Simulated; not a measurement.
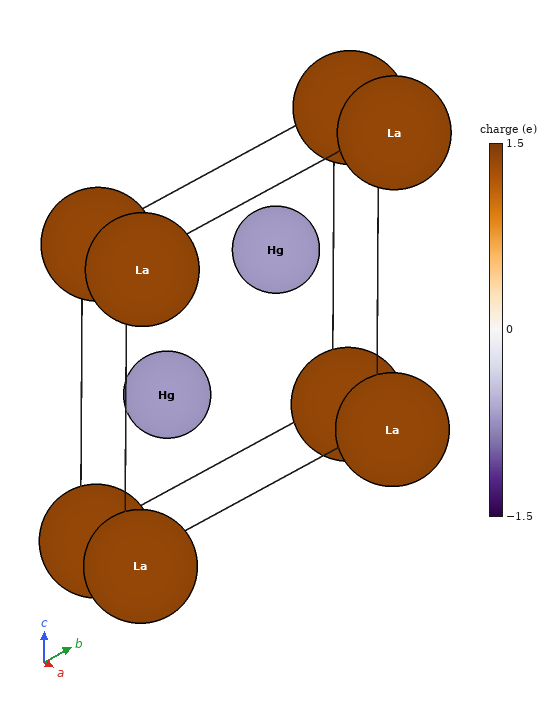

Drawn in the spheres-only manner and seen slightly off an axis. The box is the cell (the run's own, in a reduced setting); atoms on or close to its faces, edges and corners are drawn wherever they repeat. The atoms of this LaHg2 cell are coloured by their Bader charge.

Setup: unnamed code, DFT, PAW plane waves, PBEsol, spin-orbit; a kinetic-energy cutoff of 420 eV, k-points about 0.37 Å⁻¹ apart, Gaussian smearing of 0.039 eV, no moments seeded, so the run stays non-magnetic, spinor wavefunctions.

### Which atoms are positive and which negative?

Most positive: La; most negative: Hg. Charges: about La +1.4 e; Hg -0.7 e.

The geometry is that of a generated cell, made by putting these elements into a known structure type (the compound may or may not exist in this form), with the atoms shaken, without relaxation. An electronic-structure calculation with the program was run on it.

At this level of theory the cell isn't at rest (compressed, at 7 GPa and force components up to 3.7 eV/Å), so its distances can differ from those at equilibrium, the more so the softer the solid.

The run behind this (3 atoms in its input) needed 54 s of wall time on 2 threads (processor not recorded). The program was a development build.
